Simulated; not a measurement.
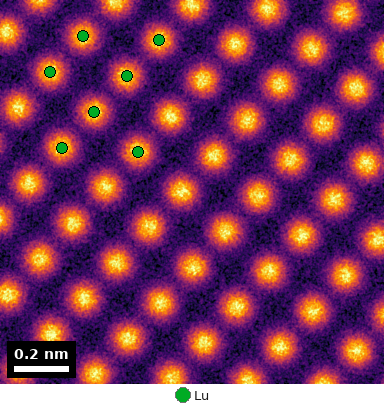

HAADF-like image of Lu (Pm-3m, No. 221) along [211]. The image is simulated as a sum over atoms of Z^1.7, blurred by a 0.83 Å probe (no channelling). The probe carries 25 % of its weight in a tail 2.5 times as wide. The display is stretched by a gamma of 0.65; percentages refer to the linear signal. Shot noise was added. Atomic positions: coordinates from a relaxation with DFT, LDA (PW92), plane waves (420 eV) with PAW, scalar-relativistic; the starting structure was generated, so it need not be a known form of this composition.

Coloured dots in one corner mark the columns of the model.

Describe what the image shows.

The columns repeat on a rectangular net of 1.76 × 2.16 Å (plane group p2mm). All columns are alike (Lu). The shortest distance between visible columns is 1.76 Å in projection. Along the beam the structure repeats every 7.47 Å (by the cell; the image doesn't show it).

The run behind this took 5 s (wall time) on 2 threads (processor not recorded). The program was a development build.
